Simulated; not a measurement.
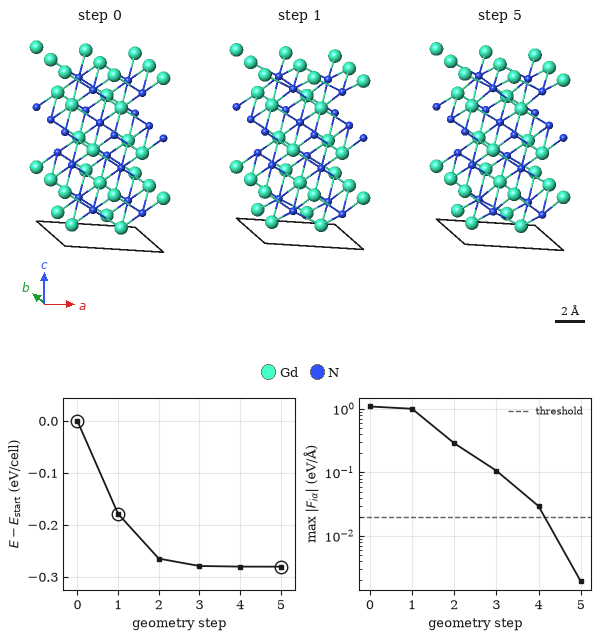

Frames of a relaxation of a slab of composition Gd₅N₄ (cut from the Fm-3m phase), marked on the history of the run. A ball-and-stick model of the 2 × 2 repeat of the cell, outlined in the plane, without the vacuum, seen slightly off an axis.

The slab is the (1 1 1) face of GdN.

Theory: DFT PBE, scalar-relativistic, plane waves, PAW. (plane-wave cutoff 420 eV; k-point mesh 12 × 12 × 1; occupations gaussian; smearing width 0.1 eV; collinear spin; dipole correction; atoms relaxed in a fixed cell; force threshold 0.02 eV/Å; at most 60 steps)

### What happens along the run?

Over 5 geometry steps the energy falls by 0.280 eV per cell of the calculation. Largest force component: 1.1 eV/Å at the start, 0.0019 eV/Å at the end. The largest moves relative to the structure's centre, 0.13 Å, are those of Gd atoms. By element the largest moves are Gd 0.13 Å, N 0.12 Å. The cell stays as it was. Near-neighbour distances that change, for instance: Gd–N 2.492 → 2.357 Å, Gd–N 2.492 → 2.609 Å, Gd–Gd 3.525 → 3.467 Å, Gd–N 2.492 → 2.435 Å. Bond angles that change, for instance: Gd–N–Gd 180.0° → 171.6°, N–Gd–N 90.0° → 96.8°, Gd–N–Gd 90.0° → 96.8°. The run took 4 min on 4 threads of Arm Neoverse V1, with other jobs on the host, peak memory 1.3 GiB. From step 0 to 1: Gd atoms move most (0.19 Å), energy −0.179 eV per cell of the calculation. From step 1 to 5: Gd atoms move most (0.07 Å), energy −0.102 eV per cell of the calculation.
